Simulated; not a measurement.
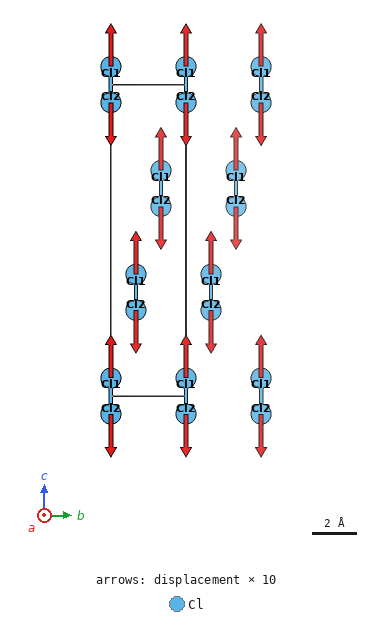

A relaxation of solid Cl (built on the O_166 type) (coarse preliminary run). The starting structure is drawn; red arrows show the displacements (the part carried along by the change of the cell is left out), 10 times their true length.

A ball-and-stick model of the conventional cell (3 times the calculation's cell), repeated 1 × 2 × 1 with one cell outlined, seen along the a axis. Lengths and directions refer to the drawn axes.

Case: O type (R-3m, No. 166).

Theory: DFT PBE, scalar-relativistic, plane waves, PAW.

The input:
```yaml
crystal:
  lattice:
    - [1.9973961537, 1.1531972069, 4.7828924634]
    - [-1.9973961537, 1.1531972069, 4.7828924634]
    - [0.0, -2.306394414, 4.7828924634]
  atoms:
    - { symbol: Cl, position: [0.0577, 0.0577, 0.0577] }
    - { symbol: Cl, position: [0.9423, 0.9423, 0.9423] }
basis:
  ecutwfc: 420
kpoints:
  mp_grid: { grid: [6, 6, 6] }
hamiltonian:
  xc: pbe
scf:
  occupations: { method: gaussian, width: 0.1 }
  lower_state_search: "off"
output:
  forces: true
  stress: true
  eigenvalues: true
relax:
  adjacent_minimum: "off"
  f_tol: 0.04
  max_steps: 70
  cell: { stress_tol: 0.4 }
```

Q: Describe the change and its energy.

A: The largest moves relative to the cell, 0.20 Å, are those of Cl1 and Cl2. Cl1 goes along +c. The drawn cell changes as follows: a = b 3.995 → 4.322 Å (+8.2 %), c 14.349 → 13.922 Å (−3.0 %); the volume changes by +13.6 %. Near-neighbour distances that change, for instance: Cl1–Cl2 1.656 → 2.010 Å. The space group stays R-3m (No. 166). After 5 accepted moves (6 points after the start) the energy has fallen by 1068 meV per atom. The largest force component goes from 16 to 0.011 eV/Å. Pressure: 21.90 GPa at the start and 0.08 GPa at the end. At 1 point the geometry stayed and the basis and grid were re-selected for the new cell (energy shift of 0.4 meV per atom at most each time).

Cost: the PBE cell relaxation behind this (2 atoms in its input) needed 25 s of wall time on one thread (processor not recorded). The program was a development build.
